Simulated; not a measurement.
## Single-point calculation, with input and output: Ba2LaReO6 (part 1 of 2)

- system: Ba2LaReO6 (Fm-3m, 10 atoms in the cell)
- method: DFT LDA+U, scalar-relativistic, plane waves, PAW, Ueff = 6 eV on Re atom 4 d, spin-polarised

The structure was built on a prototype by a generator; it need not be a known phase. It belongs to a series of runs on one base structure; here: from atoms, default search. Figures and captions count atoms from 1; the log counts them from 0 in places.

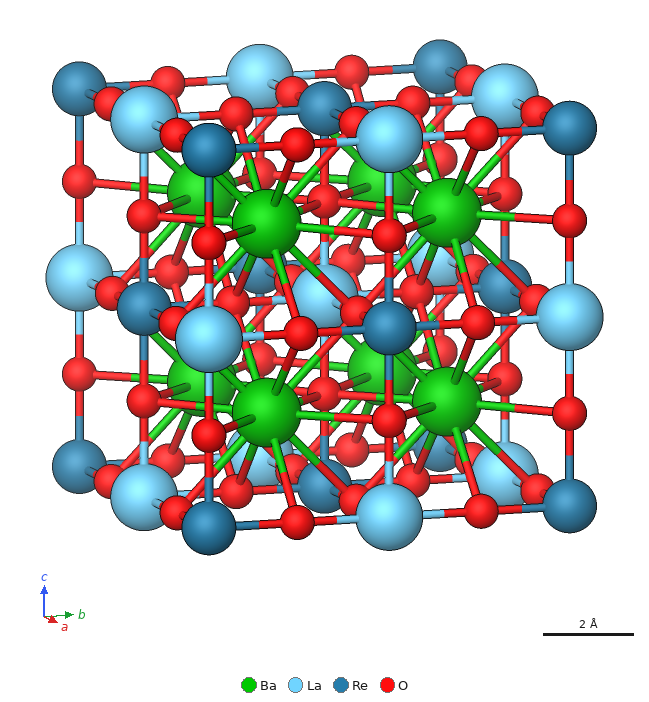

*The input geometry (ball-and-stick view of the cell 4 times as large as that of the calculation, set on its symmetry axes, seen slightly off an axis). An atom can appear more than once, as a periodic image.*

## Input
```yaml
crystal:
  lattice:
    - [0.0, 4.27349844, 4.27349844]
    - [4.27349844, 0.0, 4.27349844]
    - [4.27349844, 4.27349844, 0.0]
  atoms:
    - { symbol: Ba, position: [0.25, 0.25, 0.25] }
    - { symbol: Ba, position: [0.75, 0.75, 0.75] }
    - { symbol: La, position: [0.5, 0.5, 0.5] }
    - { symbol: Re, position: [0.0, 0.0, 0.0], spin: 2.0 }
    - { symbol: O, position: [0.755, 0.245, 0.245] }
    - { symbol: O, position: [0.245, 0.755, 0.755] }
    - { symbol: O, position: [0.245, 0.755, 0.245] }
    - { symbol: O, position: [0.755, 0.245, 0.755] }
    - { symbol: O, position: [0.245, 0.245, 0.755] }
    - { symbol: O, position: [0.755, 0.755, 0.245] }
basis:
  ecutwfc: 420
  ecutrho_ratio: 4
kpoints:
  mp_grid: { grid: [4, 4, 4] }
hamiltonian:
  xc: lda
  hubbard: { sites: [{ site: 3, l: d, u_eff: 6.0 }] }
scf:
  occupations: { method: gaussian, width: 0.05 }
output:
  forces: true
  stress: true
  eigenvalues: true
  populations: true
  hubbard: { sites: [{ site: 3, l: d }] }
  write_density: true
  write_potential: true
  elf: true
  volumetric_format: npy
magnetization:
  spin_polarized: true
```

Launched with:
```bash
dft run input.yaml --threads 8 --pin off --max-ram 12288MiB --backend cpu --events-out ev --progress --plain --runs-dir out
```

## Output
```
Ba: projections on atomic orbitals take those of the free atom [Kr 4d10] 5s2 5p6 6s2, of charge +0.00 (hamiltonian.pseudopotentials.projection_atoms); the dataset's partial waves leave at most 9.7e-6 of an orbital's norm unspanned inside its sphere
La: projections on atomic orbitals take those of the free atom [Kr 4d10] 4f0 5s2 5p6 5d1 6s2, of charge +0.00 (hamiltonian.pseudopotentials.projection_atoms); the dataset's partial waves leave at most 1.9e-5 of an orbital's norm unspanned inside its sphere
Re: projections on atomic orbitals take those of the free atom [Kr 4d10 4f14] 5s2 5p6 5d5 6s2, of charge +0.00 (hamiltonian.pseudopotentials.projection_atoms); the dataset's partial waves leave at most 7.1e-5 of an orbital's norm unspanned inside its sphere
O: projections on atomic orbitals take those of the free atom [He] 2s2 2p4, of charge +0.00 (hamiltonian.pseudopotentials.projection_atoms); the dataset's partial waves leave at most 1.9e-8 of an orbital's norm unspanned inside its sphere
Engine: dft, aarch64-unknown-linux-gnu
Pseudopotentials: kind: paw
Pseudopotential: Ba, paw, valence charge 10, recommended cutoff 420 eV (normal), Ba.paw
Pseudopotential: La, paw, valence charge 11, recommended cutoff 420 eV (normal), La.paw
Pseudopotential: Re, paw, valence charge 15, recommended cutoff 420 eV (normal), Re.paw
Pseudopotential: O, paw, valence charge 6, recommended cutoff 420 eV (normal), O.paw
Functional definition: SPW92
  exchange = slater_x
  correlation = pw_c
Crystal: 10 atoms, lattice volume = 156.092 Å³
Basis set: ecut = 420 eV, 3071 PW (Γ)
Bands: 52, of which v1, the nominal top of the filled ones, is band 41 counted from 1 (40 counted from 0)
Symmetry: 48 space group operations
Space group: Fm-3m (ITA 225), of the structure as read, at distance tolerance 5.4e-5 Å
Magnetic group: BNS 225.116 (UNI 1618), of the structure as read, at distance tolerance 5.4e-5 Å
k-points: 8 of 64
Non-local potential: Ba, projectors of the file, l = 0: 3, l = 1: 2, l = 2: 2, l = 3: 2
Non-local potential: La, projectors of the file, l = 0: 3, l = 1: 2, l = 2: 2, l = 3: 3
Non-local potential: Re, projectors of the file, l = 0: 3, l = 1: 2, l = 2: 2, l = 3: 1
Non-local potential: O, projectors of the file, l = 0: 2, l = 1: 2, l = 2: 1
PAW form: soft (Blöchl's): semilocal exchange-correlation on the pseudo side does not see the compensation charge
PAW frozen core: Ba, regenerated for the run's functional, and the local potential with it (the file was generated under x = pbe(κ = 0.804, μ = 0.2195149727645171), c = pbe(β = 0.06672455060314922))
PAW frozen core: La, regenerated for the run's functional, and the local potential with it (the file was generated under x = pbe(κ = 0.804, μ = 0.2195149727645171), c = pbe(β = 0.06672455060314922))
PAW frozen core: Re, regenerated for the run's functional, and the local potential with it (the file was generated under x = pbe(κ = 0.804, μ = 0.2195149727645171), c = pbe(β = 0.06672455060314922))
PAW frozen core: O, regenerated for the run's functional, and the local potential with it (the file was generated under x = pbe(κ = 0.804, μ = 0.2195149727645171), c = pbe(β = 0.06672455060314922))
PAW one-centre angular grid: Ba, 194 points (default); XC on 64 Gauss nodes
PAW one-centre angular grid: La, 590 points (default); XC on 64 Gauss nodes
PAW one-centre angular grid: Re, 590 points (default); XC on 64 Gauss nodes
PAW one-centre angular grid: O, 110 points (default); XC on 64 Gauss nodes
Initial density: superposition of atomic densities (chi_scale 0.1, normalization cell, long waves kept (reshape's long-wave potential 0.00 eV rms))
Starting moments: Σ|m| = 2 μB on 1 of 10 sites
Initial wavefunctions: pseudopotential atomic-orbital guess
Functional: x = slater, c = lda
SCF iter   1: F=—  HF=-31583.959382 eV  |F-HF|=—  |Δ(HF+E_count)|=         —  Δρ=5.74e-2 (↑5.74e-2 ↓4.63e-2)  dr2=4.23e1  dr2_m=1.42e-1  M=2.000 μB ∫|m|=2.576 μB  β_m=0.30  ethr=3.10e-3  ⟨swp⟩=10.3  Hψ=3789  notcnv=0
preconditioner: auto → Resta (q_TF=auto, 2.451 Å⁻¹)  ε∞=5.9  [insulator: Δε(μ)=0.263 eV  Ē_g=11.070 eV  σ=0.050 eV  W_gap=0.68  n_scr=50 (ndim 8)  ℏωp=24.5 eV  f_vac=0.000  D(μ)=2.76/eV (n_scr^D=14)  ε∞_Penn≈5.9]
spin=Collinear: Resta preconditioning applied to the charge; magnetization (m = ρ↑ − ρ↓) channel mixes plain (no charge-response kernel on spin).
SCF iter   2: F=—  HF=-31578.601550 eV  |F-HF|=—  |Δ(HF+E_count)|=    5.36e0  Δρ=2.23e-2 (↑2.06e-2 ↓2.23e-2)  dr2=5.89e0  dr2_m=1.20e-1  M=2.000 μB ∫|m|=2.551 μB  β_m=1.00  ethr=3.10e-3  ⟨swp⟩=5.4  Hψ=2007  notcnv=0  defer=69
SCF iter   3: F=—  HF=-31577.817327 eV  |F-HF|=—  |Δ(HF+E_count)|=   7.84e-1  Δρ=1.11e-2 (↑1.11e-2 ↓1.07e-2)  dr2=1.04e0  dr2_m=1.00e-2  M=2.000 μB ∫|m|=2.700 μB  β_m=1.00  ethr=3.10e-3  ⟨swp⟩=5.1  Hψ=1741  notcnv=0  defer=66
SCF iter   4: F=—  HF=-31577.718491 eV  |F-HF|=—  |Δ(HF+E_count)|=   9.88e-2  Δρ=6.01e-3 (↑6.01e-3 ↓5.21e-3)  dr2=1.95e-1  dr2_m=1.48e-3  M=2.000 μB ∫|m|=2.745 μB  β_m=1.00  ethr=1.26e-3  ⟨swp⟩=5.1  Hψ=1643  notcnv=0  defer=65
SCF iter   5: F=—  HF=-31577.738031 eV  |F-HF|=—  |Δ(HF+E_count)|=   1.95e-2  Δρ=2.42e-3 (↑2.42e-3 ↓2.26e-3)  dr2=2.51e-2  dr2_m=3.59e-4  M=2.000 μB ∫|m|=2.744 μB  β_m=0.30  ethr=2.38e-4  ⟨swp⟩=3.7  Hψ=1725  notcnv=0  defer=64
Mixer restart at iter 5: flushing history
spin-set hold released at iteration 5 (site moments contracting): the magnetisation degrees of freedom join the quasi-Newton model from the next iteration; the mixer history was flushed
SCF iter   6: F=—  HF=-31577.775719 eV  |F-HF|=—  |Δ(HF+E_count)|=   3.77e-2  Δρ=1.41e-3 (↑1.41e-3 ↓1.22e-3)  dr2=6.61e-3  dr2_m=4.82e-4  M=2.000 μB ∫|m|=2.753 μB  β_m=0.65  ethr=3.06e-5  ⟨swp⟩=2.4  Hψ=1213  notcnv=0  defer=64
SCF iter   7: F=—  HF=-31577.833764 eV  |F-HF|=—  |Δ(HF+E_count)|=   5.80e-2  Δρ=1.74e-3 (↑1.74e-3 ↓1.59e-3)  dr2=1.40e-2  dr2_m=5.12e-4  M=2.000 μB ∫|m|=2.768 μB  β_m=0.59  ethr=8.07e-6  ⟨swp⟩=3.1  Hψ=1536  notcnv=0  defer=64
Mixer restart at iter 7: flushing history
SCF iter   8: F=—  HF=-31577.166090 eV  |F-HF|=—  |Δ(HF+E_count)|=         —  Δρ=9.65e-4 (↑9.65e-4 ↓2.75e-4)  dr2=1.50e-3  dr2_m=3.67e-4  M=2.000 μB ∫|m|=2.780 μB  β_m=1.00  ethr=8.07e-6  ⟨swp⟩=3.2  Hψ=1712  notcnv=0  defer=64
Mixer restart at iter 8: flushing history
SCF iter   9: F=—  HF=-31577.835516 eV  |F-HF|=—  |Δ(HF+E_count)|=   6.69e-1  Δρ=1.03e-3 (↑1.03e-3 ↓3.99e-4)  dr2=2.17e-3  dr2_m=2.31e-4  M=2.000 μB ∫|m|=2.772 μB  β_m=0.59  ethr=6.10e-5  ⟨swp⟩=3.1  Hψ=1266  notcnv=0  defer=64
SCF iter  10: F=—  HF=-31577.835144 eV  |F-HF|=—  |Δ(HF+E_count)|=   3.72e-4  Δρ=3.58e-4 (↑3.58e-4 ↓2.90e-4)  dr2=3.16e-4  dr2_m=5.57e-5  M=2.000 μB ∫|m|=2.771 μB  β_m=0.59  ethr=2.65e-6  ⟨swp⟩=2.4  Hψ=1434  notcnv=0  defer=64
SCF iter  11: F=—  HF=-31577.835128 eV  |F-HF|=—  |Δ(HF+E_count)|=   1.66e-5  Δρ=2.13e-4 (↑2.13e-4 ↓8.18e-5)  dr2=7.82e-5  dr2_m=1.77e-5  M=2.000 μB ∫|m|=2.770 μB  β_m=0.61  ethr=3.86e-7  ⟨swp⟩=2.0  Hψ=1320  notcnv=0  defer=64
SCF iter  12: F=—  HF=-31577.835136 eV  |F-HF|=—  |Δ(HF+E_count)|=   8.38e-6  Δρ=5.66e-5 (↑5.66e-5 ↓3.72e-5)  dr2=1.51e-6  dr2_m=2.94e-6  M=2.000 μB ∫|m|=2.769 μB  β_m=0.75  ethr=9.54e-8  ⟨swp⟩=2.0  Hψ=1334  notcnv=0  defer=64
SCF iter  13: F=—  HF=-31577.835142 eV  |F-HF|=—  |Δ(HF+E_count)|=         —  Δρ=1.80e-5 (↑1.80e-5 ↓1.51e-5)  dr2=1.55e-7  dr2_m=3.67e-7  M=2.000 μB ∫|m|=2.768 μB  β_m=1.00  ethr=1.84e-9  ⟨swp⟩=2.4  Hψ=1480  notcnv=0  defer=64
Mixer restart at iter 13: flushing history
SCF iter  14: F=—  HF=-31577.322214 eV  |F-HF|=—  |Δ(HF+E_count)|=         —  Δρ=5.73e-3 (↑5.73e-3 ↓6.09e-6)  dr2=2.52e-2  dr2_m=1.17e-2  M=2.000 μB ∫|m|=2.879 μB  ethr=6.10e-5  ⟨swp⟩=2.5  Hψ=1203  notcnv=0  defer=64
Mixer restart at iter 14: flushing history
SCF iter  15: F=—  HF=-31577.835141 eV  |F-HF|=—  |Δ(HF+E_count)|=         —  Δρ=1.44e-5 (↑1.16e-5 ↓1.44e-5)  dr2=1.15e-7  dr2_m=2.17e-7  M=2.000 μB ∫|m|=2.768 μB  β_m=0.75  ethr=1.89e-10  ⟨swp⟩=6.6  Hψ=2880  notcnv=0  defer=48
SCF iter  16: F=—  HF=-31577.835142 eV  |F-HF|=—  |Δ(HF+E_count)|=   3.12e-7  Δρ=9.45e-6 (↑9.45e-6 ↓5.36e-6)  dr2=5.78e-8  dr2_m=7.04e-8  M=2.000 μB ∫|m|=2.768 μB  β_m=0.87  ethr=1.40e-10  ⟨swp⟩=2.3  Hψ=1585  notcnv=0  defer=49
SCF iter  17: F=—  HF=-31577.835142 eV  |F-HF|=—  |Δ(HF+E_count)|=   1.30e-7  Δρ=7.35e-6 (↑3.07e-6 ↓7.35e-6)  dr2=1.32e-7  dr2_m=1.28e-8  M=2.000 μB ∫|m|=2.768 μB  β_m=0.82  ethr=7.05e-11  ⟨swp⟩=2.4  Hψ=1369  notcnv=0  defer=49
SCF iter  18: F=-31577.835142 eV  HF=-31577.835142 eV  |F-HF|=6.66e-10  |Δ(HF+E_count)|=   2.74e-9  Δρ=7.56e-7 (↑7.56e-7 ↓6.71e-7)  dr2=1.01e-10  dr2_m=7.00e-10  M=2.000 μB ∫|m|=2.767 μB  ethr=7.05e-11  ⟨swp⟩=17.9  Hψ=6748  notcnv=0
SCF 1 converged in 18 iterations: F = -31577.835142 eV  dr2 = 1.01e-10
  greatest PAW one-centre occupation: 0.999 electrons in one spin orbital (limit 2), on the Re atom at site 3 (counted from 0), in its partial waves of l = 0
Symmetry: 12 space group operations
k-points: 13 of 64
Initial density: read from a saved state, or passed on in memory by an earlier SCF of this step, an earlier step, the calling program or the single point that the run made first
Starting moments: Σ|m| = 2 μB on 1 of 10 sites; this step starts from the density that it was given
Initial wavefunctions: those read from a saved state, or passed on in memory by an earlier step or the calling program
iter 1 solved again at ethr=1.00e-12 eV; its pass at ethr=1.22e-6 eV (dr2=1.01e-10 eV) is discarded
```

Time and hardware: the run behind this (10 atoms in its input) took 22 s of wall time on 8 threads of Arm Neoverse N1, with a peak memory of 1.2 GiB. The host was shared, so the time is rough. The program was a development build.
